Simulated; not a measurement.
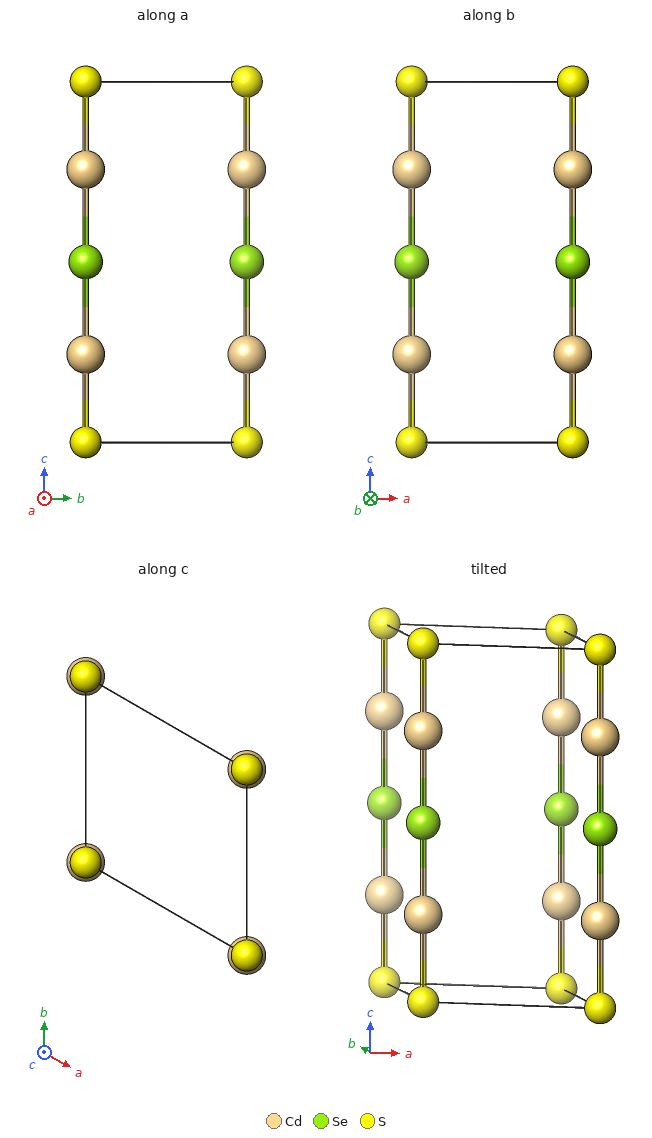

Ball-and-stick representation of a periodic structure, projected along the a axis, along the b axis, along the c axis and slightly off an axis. Lines trace the edges of the conventional unit cell.

Lattice parameters: a = 4.8636 Å, b = 4.8636 Å, c = 9.4287 Å, α = 90.000°, β = 90.000°, γ = 120.000°.

Question: Give the atomic positions as a CIF in P1 with every atom of the cell, with free fractional coordinates to two decimals.

Answer:
```cif
data_structure
_symmetry_space_group_name_H-M 'P 1'
_symmetry_Int_Tables_number 1
_cell_length_a 4.8636
_cell_length_b 4.8636
_cell_length_c 9.4287
_cell_angle_alpha 90.000
_cell_angle_beta 90.000
_cell_angle_gamma 120.000
_cell_volume 193.15
loop_
_atom_site_label
_atom_site_type_symbol
_atom_site_fract_x
_atom_site_fract_y
_atom_site_fract_z
_atom_site_occupancy
Cd1 Cd 0.00 0.00 0.24 1
Cd2 Cd 0.00 0.00 0.76 1
Se1 Se 0.00 0.00 0.50 1
S1 S 0.00 0.00 0.00 1
```

The structure was taken from a random cell made by a generator, so it need not be a real form of the compound. Earlier steps of the study may have refined or changed the cell and positions. It was set up as input for a calculation with the program.

Cost: the PBE cell relaxation behind this (4 atoms in its input) was stopped at its time limit after 3.9 min of wall time on one thread of Intel Xeon 6975P-C (Granite Rapids), with a peak memory of 0.87 GiB. The host was shared, so the time is rough. The program was a development build.
